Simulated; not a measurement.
# TiO2: what the fields show

Input

```
crystal:
  lattice:
    - [3.3671529609, 0.0, 0.0]
    - [0.0, 3.3671529609, 0.0]
    - [0.0, 0.0, 5.2051742126]
  atoms:
    - { symbol: Ti, position: [0.5, 0.5, 0.5] }
    - { symbol: Ti, position: [0.0, 0.0, 0.0] }
    - { symbol: O, position: [0.0, 0.5, 0.6626422325] }
    - { symbol: O, position: [0.5, 0.0, 0.8373577675] }
    - { symbol: O, position: [0.5, 0.0, 0.3373577675] }
    - { symbol: O, position: [0.0, 0.5, 0.1626422325] }
kpoints:
  mp_grid: { grid: [4, 4, 4] }
  band_path:
    path:
      - [0.0, 0.0, 0.0]
      - [0.0, 0.5, 0.0]
      - [0.5, 0.5, 0.0]
      - [0.0, 0.0, 0.5]
      - [0.0, 0.5, 0.5]
      - [0.5, 0.5, 0.5]
      - [0.0, 0.0, 0.479167]
    npoints: 1
hamiltonian:
  xc: pbe0
scf:
  occupations: { method: fixed }
  n_extra_bands: 5
output:
  forces: true
  stress: true
  eigenvalues: true
  write_density: true
  write_potential: true
  elf: true
  volumetric_format: npy
```

Below, planes, directions and counts refer to the conventional cell (a = 3.37 Å, b = 3.37 Å, c = 5.21 Å, α = 90.00°, β = 90.00°, γ = 90.00°).

Space group P4₂/nmc; a cell that goes back to a database of computed crystals (as listed there, or changed since), not necessarily the ambient phase; started from the tetragonal host prototype, which need not be the ambient phase; computed pressure about −3 GPa in this cell; computed without spin polarisation.

All numbers below come from DFT, PBE0, plane waves, PAW.

Core electrons are frozen (PAW), and the valence fields are smoothed inside the atomic spheres.

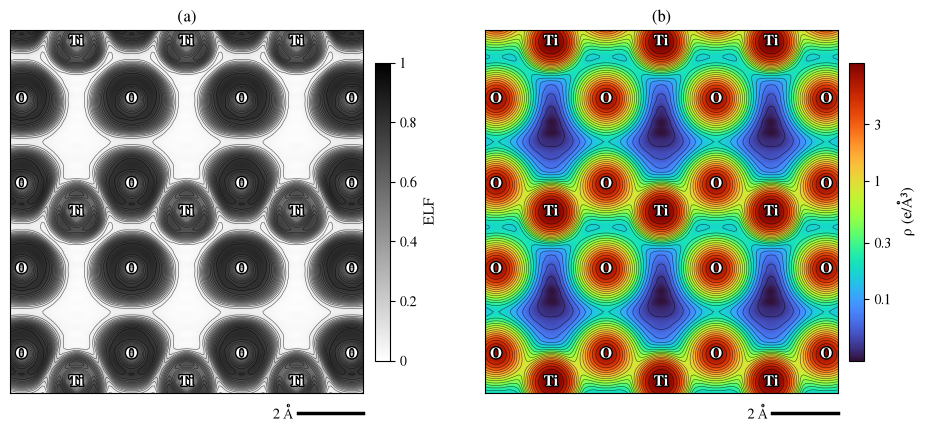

Figure 1. (a) ELF; (b) valence charge density (pseudo) on the (010) plane of the conventional cell.

> Interpret the plot.

The section cuts through Ti and O sites. Ti–O (1.88 Å): ρ is about 0.88 e/Å³ halfway; the ELF peaks at about 0.85 in the valence shell of O, 0.6 Å from its nucleus, and is about 0.30 at the midpoint; no localised pair shows between them. Between the atoms the lowest density in this plane is 0.03 e/Å³. The features right at Ti lie inside the PAW spheres, where the map follows smoothed inner orbitals and isn't to be read closely.

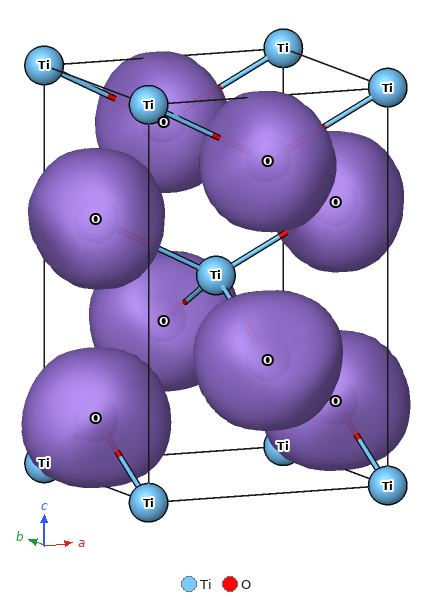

Figure 2. Isosurface of the ELF at 0.6 (purple), seen slightly off an axis. Core shells and regions of very low density are left out. Sticks mark near contacts.

> Describe the localisation domains.

At this value the surface marks out four regions wrapped around O (the valence shell of each), counted in one cell of 6 atoms. Any copies at cell faces, edges or corners count once.

> Metal or insulator at this level of theory?

It is gapped, with a Kohn–Sham gap of 4.8 eV on the k-point mesh, an upper bound to the gap of this method.

Timing: the PBE0 single point behind this (6 atoms in its input) took 22 s of wall time on one NVIDIA H100 GPU, with 2 threads of AMD EPYC 7R13 (Zen 3). The machine was shared with other jobs. The program was a development build.
